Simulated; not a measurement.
# Single-point calculation of GeSe

- system: GeSe (P6₃mc, 4 atoms in the cell)
- method: DFT, PBEsol, plane waves, PAW, no spin polarisation

The structure was built on a prototype by a generator. Some settings of this run were made unusual or wrong on purpose. The geometry comes from this level: r2SCAN.

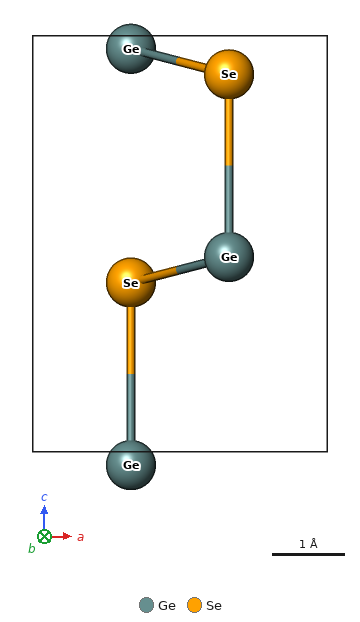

The input geometry (ball-and-stick view of the cell of the calculation, along the b axis). An atom can appear more than once, as a periodic image.

Input:
```yaml
crystal:
  lattice:
    - [4.759085425, 0.0, 0.0]
    - [-2.3795427125, 4.1214888768, 0.0]
    - [0.0, 0.0, 5.8306782919]
  atoms:
    - { symbol: Ge, position: [0.3333333333, 0.6666666667, -0.0317965593] }
    - { symbol: Ge, position: [0.6666666667, 0.3333333333, 0.4682034407] }
    - { symbol: Se, position: [0.3333333333, 0.6666666667, 0.4067965593] }
    - { symbol: Se, position: [0.6666666667, 0.3333333333, 0.9067965593] }
kpoints:
  mp_grid: { grid: [6, 6, 4] }
hamiltonian:
  xc: pbesol
scf:
  occupations: { method: fixed }
output:
  optics:
    e_range: [0.5, 6]
    de: 0.1
    sigma: 5
    scissors: 1.0
    scheme: gaussian
    bands: { spectra_wanted_up_to: 6 }
```

Command:
```bash
dft run input.yaml --threads 4 --pin off --max-ram 3686MiB --backend cpu --events-out ev --progress --plain --runs-dir out
```

Output:
```
Engine: dft, aarch64-unknown-linux-gnu
Pseudopotentials: kind: paw
Pseudopotential: Ge, paw, valence charge 14, recommended cutoff 420 eV (normal), Ge.paw
Pseudopotential: Se, paw, valence charge 16, recommended cutoff 420 eV (normal), Se.paw
Functional definition: PBEsol
  exchange = pbesol_x
  correlation = pbesol_c
Crystal: 4 atoms, lattice volume = 114.366 Å³
Basis set: ecut = 420 eV, 2197 PW (Γ)
Bands: 36, of which v1, the nominal top of the filled ones, is band 30 counted from 1 (29 counted from 0)
Symmetry: 12 space group operations
Space group: P63mc (ITA 186), of the structure as read, at distance tolerance 4.9e-5 Å
k-points: 21 of 144 (time reversal used)
Non-local potential: Ge, projectors of the file, l = 0: 2, l = 1: 2, l = 2: 3, l = 3: 1
Non-local potential: Se, projectors of the file, l = 0: 2, l = 1: 2, l = 2: 3, l = 3: 1
PAW form: soft (Blöchl's): semilocal exchange-correlation on the pseudo side does not see the compensation charge
PAW frozen core: Ge, regenerated for the run's functional, and the local potential with it (the file was generated under x = pbe(κ = 0.804, μ = 0.2195149727645171), c = pbe(β = 0.06672455060314922))
PAW frozen core: Se, regenerated for the run's functional, and the local potential with it (the file was generated under x = pbe(κ = 0.804, μ = 0.2195149727645171), c = pbe(β = 0.06672455060314922))
PAW one-centre angular grid: Ge, 590 points (default); XC on 64 Gauss nodes
PAW one-centre angular grid: Se, 590 points (default); XC on 64 Gauss nodes
Initial density: superposition of atomic densities (neutral atoms: chi_scale 0, normalization atom), corrected by the library's trained network
Initial wavefunctions: pseudopotential atomic-orbital guess
Functional: x = pbesol(κ = 0.804, μ = 0.12345679012345678), c = pbesol(β = 0.046)
SCF iter   1: F=—  HF=-19355.708037 eV  |F-HF|=—  |Δ(HF+E_count)|=         —  Δρ=2.05e-3  dr2=3.85e-3  ethr=1.77e-3  ⟨swp⟩=4.2  Hψ=2415  notcnv=0  defer=60
preconditioner: auto → Resta (q_TF=auto, 2.450 Å⁻¹)  ε∞=4.1  [insulator: Δε(μ)=0.900 eV  Ē_g=8.796 eV  n_scr=22 (ndim 8)  ℏωp=15.5 eV  f_vac=0.161  ε∞_Penn≈4.1]
SCF iter   2: F=—  HF=-19355.705999 eV  |F-HF|=—  |Δ(HF+E_count)|=   2.04e-3  Δρ=9.68e-4  dr2=8.09e-4  ethr=6.42e-6  ⟨swp⟩=2.0  Hψ=1388  notcnv=0  defer=82
SCF iter   3: F=—  HF=-19355.706278 eV  |F-HF|=—  |Δ(HF+E_count)|=   2.79e-4  Δρ=3.54e-4  dr2=1.22e-4  ethr=1.35e-6  ⟨swp⟩=2.0  Hψ=896  notcnv=0  defer=82
SCF iter   4: F=—  HF=-19355.706373 eV  |F-HF|=—  |Δ(HF+E_count)|=   9.43e-5  Δρ=9.72e-5  dr2=1.74e-5  ethr=2.04e-7  ⟨swp⟩=2.3  Hψ=1141  notcnv=0  defer=36
SCF iter   5: F=—  HF=-19355.706393 eV  |F-HF|=—  |Δ(HF+E_count)|=   2.06e-5  Δρ=2.95e-5  dr2=2.84e-6  ethr=2.90e-8  ⟨swp⟩=2.0  Hψ=1061  notcnv=0  defer=35
SCF iter   6: F=—  HF=-19355.706395 eV  |F-HF|=—  |Δ(HF+E_count)|=   1.56e-6  Δρ=1.68e-5  dr2=6.74e-7  ethr=4.73e-9  ⟨swp⟩=2.0  Hψ=1351  notcnv=0  defer=35
SCF iter   7: F=—  HF=-19355.706396 eV  |F-HF|=—  |Δ(HF+E_count)|=   7.12e-7  Δρ=5.21e-6  dr2=5.55e-8  ethr=1.12e-9  ⟨swp⟩=2.0  Hψ=1351  notcnv=0  defer=35
SCF iter   8: F=—  HF=-19355.706396 eV  |F-HF|=—  |Δ(HF+E_count)|=   7.84e-8  Δρ=1.71e-6  dr2=3.62e-9  ethr=9.25e-11  ⟨swp⟩=2.0  Hψ=1351  notcnv=0  defer=35
SCF iter   9: F=—  HF=-19355.706396 eV  |F-HF|=—  |Δ(HF+E_count)|=   6.25e-9  Δρ=3.45e-7  dr2=1.62e-10  ethr=6.03e-12  ⟨swp⟩=3.0  Hψ=1243  notcnv=0  defer=35
SCF iter  10: F=-19355.706396 eV  HF=-19355.706396 eV  |F-HF|=3.27e-11  |Δ(HF+E_count)|=  4.22e-10  Δρ=7.97e-8  dr2=9.96e-12  ethr=1.00e-12  ⟨swp⟩=7.4  Hψ=2921  notcnv=0
SCF 1 converged in 10 iterations: F = -19355.706396 eV  dr2 = 9.96e-12
  greatest PAW one-centre occupation: 1.000 electrons in one spin orbital (limit 2), on the Se atom at site 3 (counted from 0), in its partial waves of l = 2
```

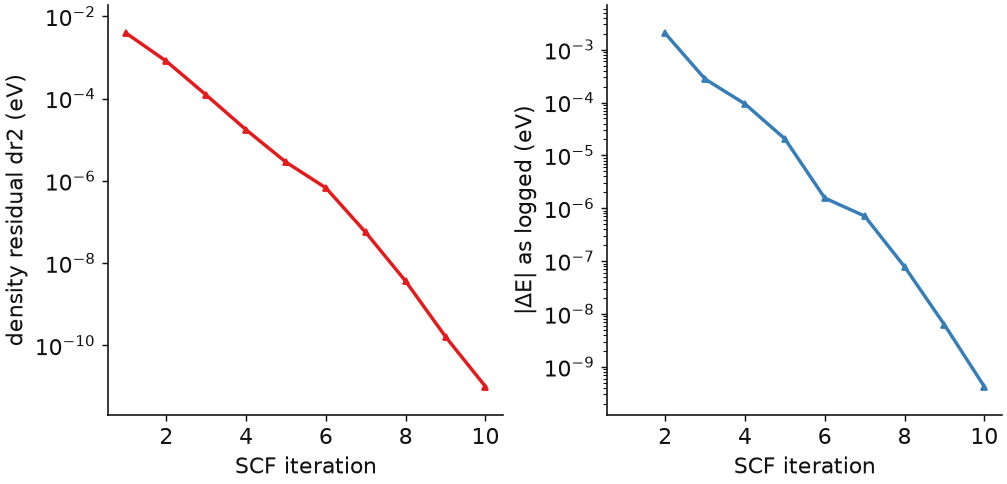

Convergence of the self-consistent field: density residual dr2 and size of the energy change against the SCF iteration. The residual falls at every step.

```
NSCF: frozen V_eff on 21 k-points
Optics k sum: 0 of 21 k-points
Optics k sum: 2 of 21 k-points
Optics k sum: 3 of 21 k-points
Optics k sum: 4 of 21 k-points
Optics k sum: 5 of 21 k-points
Optics k sum: 6 of 21 k-points
Optics k sum: 7 of 21 k-points
Optics k sum: 8 of 21 k-points
Optics k sum: 9 of 21 k-points
Optics k sum: 10 of 21 k-points
Optics k sum: 11 of 21 k-points
Optics k sum: 12 of 21 k-points
Optics k sum: 13 of 21 k-points
Optics k sum: 14 of 21 k-points
Optics k sum: 15 of 21 k-points
Optics k sum: 16 of 21 k-points
Optics k sum: 17 of 21 k-points
Optics k sum: 18 of 21 k-points
Optics k sum: 19 of 21 k-points
Optics k sum: 20 of 21 k-points
Optics k sum: 21 of 21 k-points
Optics k sum: 0 of 21 k-points
Optics k sum: 2 of 21 k-points
Optics k sum: 3 of 21 k-points
Optics k sum: 4 of 21 k-points
Optics k sum: 5 of 21 k-points
Optics k sum: 6 of 21 k-points
Optics k sum: 7 of 21 k-points
Optics k sum: 8 of 21 k-points
Optics k sum: 9 of 21 k-points
Optics k sum: 10 of 21 k-points
Optics k sum: 11 of 21 k-points
Optics k sum: 12 of 21 k-points
Optics k sum: 13 of 21 k-points
Optics k sum: 14 of 21 k-points
Optics k sum: 15 of 21 k-points
Optics k sum: 16 of 21 k-points
Optics k sum: 17 of 21 k-points
Optics k sum: 18 of 21 k-points
Optics k sum: 19 of 21 k-points
Optics k sum: 20 of 21 k-points
Optics k sum: 21 of 21 k-points
output.optics: what the bands over the 84 summed would add to eps1, eps2 and the energy-loss function is held between a lower and an upper bound (2 Lanczos steps). eps1, eps2 and their loss function (loss_summed_bands) are given on every row as the summed bands alone make them. Along an axis, on a row where the two bounds hold the loss function to about 1 % of the greater of itself and 0.5 % of |1/eps|, its cell (loss_completed) is given, with the completed eps1 and eps2 that it is formed of (a cell that is left empty reads nan in the table and null in the record). The two bounds hold it so along every axis on all 56 rows up to 6.000 eV. The run works to bound the rows up to 6.000 eV and no higher ones: a peak of the loss function over that energy may be left empty with no warning. To have the run work for it, set output.optics.bands.spectra_wanted_up_to to a higher energy. perfect_screening_sum, loss_f_sum_n_eff and, beside carriers, perfect_screening_limit are those of loss_summed_bands: over the bounded function the two sums would run over rows that are not all bounded, and lack what the bands left out lay past the top of the energy grid. Bounded is said of the bands left out alone, which are those that the basis at basis.ecutwfc holds: it says nothing of that cutoff, of the k-point mesh, of what the sum inside its cells errs by (eps2_relative_error), of the factors of all_electron_strengths, nor of how far the SCF is converged. The bands left out are taken at the k-points, and what their mean over the points' cells stands off that by is in neither bound: the run's estimate of it, which the test of a row counts in, is 0.00 % of |eps| at the most among the values given; where the mean stood off by over 0.5 % the points' spread read 0.1 to 3 times that
SCF converged after 10 iterations
Free energy (F): -19355.706396 eV
Harris-Foulkes:  -19355.706396 eV  (|F-HF|=3.27e-11)
Internal energy: -19355.706396 eV  (E = F + TS)
E sigma→0 (E₀):  -19355.706396 eV
Fermi energy:    6.172775 eV
--- Per-component energies (eV) ---
  E_band       = -1195.315857
  E_kinetic    = 453.189571
  E_local      = -10648.370484  (includes V_loc(G=0)·N_el)
  E_nonlocal   = -355.167834
  E_hartree    = 4923.393586
  E_xc         = -354.476601
  E_vxc        = -322.273325  (∫ρ·V_xc dr)
  E_paw        = -7682.157790  (= ΣΔE_a)
  E_vpaw       = -169.480350  (= ΣTr[D̂ρ^β])
  E_aug_tail   = -0.000561  (compensation charges beyond the density's cutoff)
  E_ewald      = -5695.969056
  E_core_change = 3.852773  (= ΣΔE_core)
  E_smearing   = -0.000000  (= −TS)
  E_closure    = 0.000000  (closes the sum)
  Σ components = -19355.706396   (vs F -19355.706396, Δ=0.00e0)
--- Band table (eV; the first three rows and the last of 21) ---
  k-point 0: bands = ["-41.5673", "-41.5672", "-41.5624", "-41.5624", "-41.5622", "-41.5622", "-41.5563", "-41.5563", "-41.5562", "-41.5562", "-18.5968", "-18.5968", "-18.5967", "-18.5967", "-18.5811", "-18.5737", "-18.5735", "-18.5735", "-18.5686", "-18.5686", "-7.8833", "-6.4308", "-1.5487", "0.7358", "1.6575", "2.4700", "2.4700", "3.9823", "4.0606", "4.0606", "7.0951", "7.0951", "9.0858", "9.0858", "10.4600", "11.1024"]
  k-point 1: bands = ["-41.5673", "-41.5672", "-41.5624", "-41.5624", "-41.5622", "-41.5622", "-41.5563", "-41.5563", "-41.5562", "-41.5562", "-18.5969", "-18.5969", "-18.5969", "-18.5969", "-18.5799", "-18.5746", "-18.5727", "-18.5727", "-18.5692", "-18.5692", "-7.7125", "-6.6986", "-1.4265", "0.0534", "2.5094", "2.6585", "2.6585", "3.7712", "3.7712", "4.8626", "7.2514", "7.2514", "8.6111", "8.6111", "8.6951", "11.1637"]
  k-point 2: bands = ["-41.5673", "-41.5673", "-41.5623", "-41.5623", "-41.5623", "-41.5623", "-41.5563", "-41.5563", "-41.5563", "-41.5563", "-18.5970", "-18.5970", "-18.5970", "-18.5970", "-18.5771", "-18.5771", "-18.5709", "-18.5709", "-18.5709", "-18.5709", "-7.2520", "-7.2520", "-0.8887", "-0.8887", "3.1656", "3.1656", "3.1656", "3.1656", "4.4174", "4.4174", "7.7988", "7.7988", "7.7988", "7.7988", "8.6986", "8.6986"]
  k-point 20: bands = ["-41.5673", "-41.5673", "-41.5623", "-41.5623", "-41.5623", "-41.5623", "-41.5563", "-41.5563", "-41.5562", "-41.5562", "-18.5974", "-18.5974", "-18.5958", "-18.5958", "-18.5766", "-18.5766", "-18.5712", "-18.5712", "-18.5707", "-18.5707", "-6.8198", "-6.8198", "-2.4404", "-2.4404", "1.9342", "1.9342", "4.1079", "4.1079", "6.1728", "6.1728", "7.5274", "7.5274", "8.2920", "8.2920", "10.4631", "10.4631"]
```

File optics_head.txt:
```
# E[eV]	eps2_xx	eps2_yy	eps2_zz	eps2_xy	eps2_xz	eps2_yz	eps1_xx	eps1_yy	eps1_zz	eps1_xy	eps1_xz	eps1_yz	loss_summed_bands_xx	loss_summed_bands_yy	loss_summed_bands_zz	eps1_completed_xx	eps1_completed_yy	eps1_completed_zz	eps2_completed_xx	eps2_completed_yy	eps2_completed_zz	loss_completed_xx	loss_co
# format = dft-optics/6
# eps_inf(xx yy zz) = 9.736608 9.736608 11.021492
# eps_inf_bands = all
# eps_inf_summed_bands(xx yy zz) = 9.697487 9.697487 10.982372
# eps_inf_completed(xx yy zz) = 9.736608 9.736608 11.021492
# k_sum = mesh_cells
# eps2_relative_error = 0.0034
# eps_inf_relative_error = 0.0054
# f_sum_n_eff(xx yy zz) = 22.837635 22.837635 22.837898 of n_electrons = 60.000000
# f_sum_n_eff_momentum_only(xx yy zz) = 21.451634 21.451634 21.428660
# loss_f_sum_n_eff(xx yy zz) = 26.817144 26.817144 27.333498
# perfect_screening_sum(xx yy zz) = 0.896881 0.896881 0.908945
# perfect_screening_sum_on_rows(xx yy zz) = 0.896881 0.896881 0.908945
# the maxima of the summed bands' own loss function (the loss_summed_bands columns) are measured between the rows too: peak_sampling_summed_bands says what part of their heights the rows count for, and missed_extrema_summed_bands lists those of which they count for under four fifths, the half width
# peak_sampling_summed_bands_xx(least_part_sampled least_sampled_at_ev n_extrema n_missed) = none
# peak_sampling_summed_bands_yy(least_part_sampled least_sampled_at_ev n_extrema n_missed) = none
# peak_sampling_summed_bands_zz(least_part_sampled least_sampled_at_ev n_extrema n_missed) = none
# peak_sampling_completed and missed_extrema_completed say the same of the loss function that is bounded in the bands left out (the loss_completed columns), of its maxima between two points that are bounded alone
# peak_sampling_completed_xx(least_part_sampled least_sampled_at_ev n_extrema n_missed) = none
# peak_sampling_completed_yy(least_part_sampled least_sampled_at_ev n_extrema n_missed) = none
# peak_sampling_completed_zz(least_part_sampled least_sampled_at_ev n_extrema n_missed) = none
# n_bands = 84
# n_bands_set_by = photon_energy
# the loss_summed_bands columns' heights are not shown to be converged in n_bands (drawn for output.optics.bands)
# valid_up_to_ev = 15.762546
# least_direct_gap_ev = 1.354640e0 at k(fractional) = 0.333333 0.333333 -0.500000, k_point = 20, channel = 0, bands = 29 30 (counted from 0)
# evaluated_top_ev = 105.300000
# all_electron_strengths = true
# band_completion = completed
# the eps1, eps2 and loss_summed_bands columns, and eps_inf_summed_bands or eps1_interband_at_0, are the summed bands' own on every row. eps_inf is eps_inf_completed where that is given along all three axes. loss_summed_bands is the loss function of that eps1 and eps2 (beside carriers the total's).
# response = whole
# tolerance = 0.01
# method = lanczos_chains
# lanczos_steps = 2
# chains_run = together
# ended_by = wanted_rows_settled
# boundable_up_to_ev = 15.762546
# wanted_up_to_ev = 6.000000
# the run works to bound the rows up to wanted_up_to_ev and no higher ones, so that a peak of the completed columns over that energy may read nan with no warning: a higher spectra_wanted_up_to under output.optics.bands (a deck at auto types it in the place of auto) has the run work for it too
# change_inside_cells = 0.0000 (estimated)
# the bands left out are taken at the k-points, and what their mean over the points' cells stands off that by is in neither bound: this much, as a part of |eps| at the most among the values given, which the test of a row counts in (under method = linear_solves it holds an estimate of how far a sum a
# bound_at_0(xx yy zz) = bounded bounded bounded
# rows_by_bound_xx(bounded bounds_too_wide limited_by_band_error limited_by_mesh_spread above_boundable_range not_finite) = 56 0 0 0 0 0
# rows_by_bound_yy(bounded bounds_too_wide limited_by_band_error limited_by_mesh_spread above_boundable_range not_finite) = 56 0 0 0 0 0
# rows_by_bound_zz(bounded bounds_too_wide limited_by_band_error limited_by_mesh_spread above_boundable_range not_finite) = 56 0 0 0 0 0
# bounded_ranges_ev_xx = 0.500000-6.000000
# bounded_ranges_ev_yy = 0.500000-6.000000
# bounded_ranges_ev_zz = 0.500000-6.000000
```

What the run reported:

- outcome: converged
- space group (tolerance 0.01 Å): P6₃mc (186)
- electrons treated: 60
- free energy: −19355.7064 eV
- Fermi energy: 6.173 eV
- gap on the k-point mesh: 0.90 eV
- hardware: 4 threads of Arm Neoverse V2, 24 GiB of memory available, shared host
- wall time: 35 s (CPU time 2.2 min)
- peak memory: 0.85 GiB

Some settings of this run were drawn to be unusual or wrong. It converged; results that depend on the unusual settings are not reference values.
